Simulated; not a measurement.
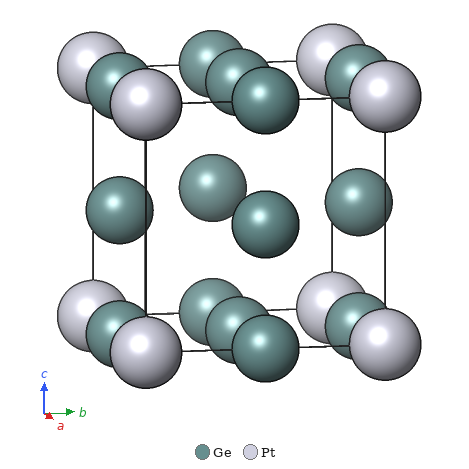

A spheres-only picture of a crystal structure, seen slightly off an axis. The frame is the conventional unit cell; atoms at its boundary are shown with their periodic copies. Cell: a = 5.09 Å, b = 5.09 Å, c = 5.22 Å, α = 90.00°, β = 90.00°, γ = 90.00°.

The model was built from a random cell made by a generator, so it need not be a real form of the compound. Earlier steps of the study may have refined or changed the cell and positions. It went into a calculation with the program.

Give a description of the structure.

Answer. Chemical formula Ge5Pt. The symmetry is that of P4/mmm (No. 123), on a primitive tetragonal lattice. Atoms per cell: 6 (5 Ge, 1 Pt). Pt is coordinated by four Ge in a square planar arrangement at about 2.5 Å. Ge takes three kinds of site: 2e with two Ge in a linear arrangement at about 2.6 Å; 2f with four Ge and two Pt in an octahedral arrangement (about 2.5 to 2.6 Å to Ge, 2.5 Å to Pt); 1c with four Ge in a square planar arrangement at about 2.5 Å.

The calculation used DFT PBE, scalar-relativistic, plane waves, PAW, with plane waves to 420 eV, the zone sampled with 8×8×8 points, Gaussian smearing of 0.1 eV, no spin polarisation.

Metal or not?

Answer. No gap: in this calculation bands cross the Fermi level.

Give the Bader charge of each element.

Answer. Ge +0.08 to +0.15 e; Pt -0.63 e.

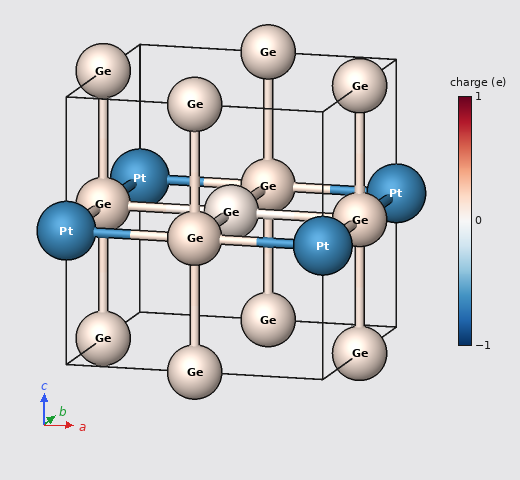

The atoms coloured by those charges. The run's cell of 6 atoms is drawn, so axes and origin can differ from the first picture.

Are forces and stress small enough to call this relaxed?

Answer. Yes. All forces vanish to within 0.01 eV/Å. The pressure is 0.0 GPa, close to zero.

Run time: the PBE single point behind this (6 atoms in its input) took 94 s on one thread of Intel Xeon 6975P-C (Granite Rapids), with a peak memory of 0.92 GiB. The command was `dft run input.yaml --threads 1 --pin off --max-ram 2560MiB --backend cpu --events-out ev --progress --plain --runs-dir out`. The host was shared, and the program was a development build.
